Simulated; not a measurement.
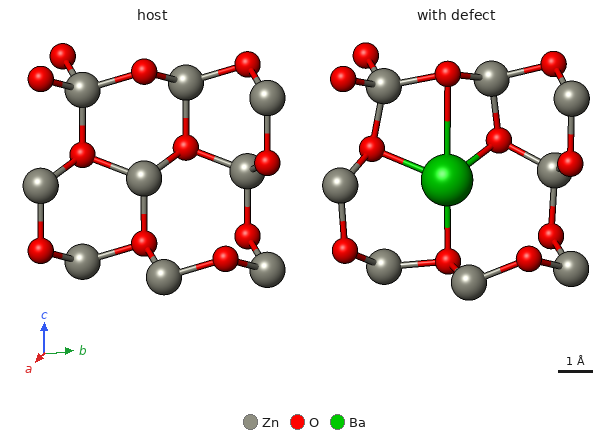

Left: perfect ZnO. Right: the same region with one point defect, after relaxing the atoms in a supercell of 96 sites. A ball-and-stick model of the atoms within 4.6 Å of one point, in a slice 3.4 Å thick across the line of sight, seen slightly off an axis.

Method: DFT, PBEsol, PAW, plane waves. Set-up: plane-wave cutoff 420 eV; k-point mesh 1 × 1 × 1; mesh shifted by (0.25, 0.25, 0.25); no spin polarisation. Fermi-Dirac smearing of 0.01 eV. The axes drawn are those of the host's conventional cell.

**What kind of defect was made?**

A zinc atom is replaced by barium.

The charge state of the cell is 0.

**How does the lattice respond?**

In the host the Zn atom has 4 O at 1.97 Å; the Ba atom ends with 4 O at 2.41 to 2.47 Å. Of the host's atoms, an oxygen atom moves furthest from its site, by 0.54 Å. The Ba atom itself moves 0.06 Å from where it was put.

Time and hardware: the PBEsol relaxation behind this (96 atoms in its input) needed 6.1 s of wall time on one NVIDIA GB200 GPU, with 8 threads of Arm Neoverse V2. The machine was shared, and the program was a development build.
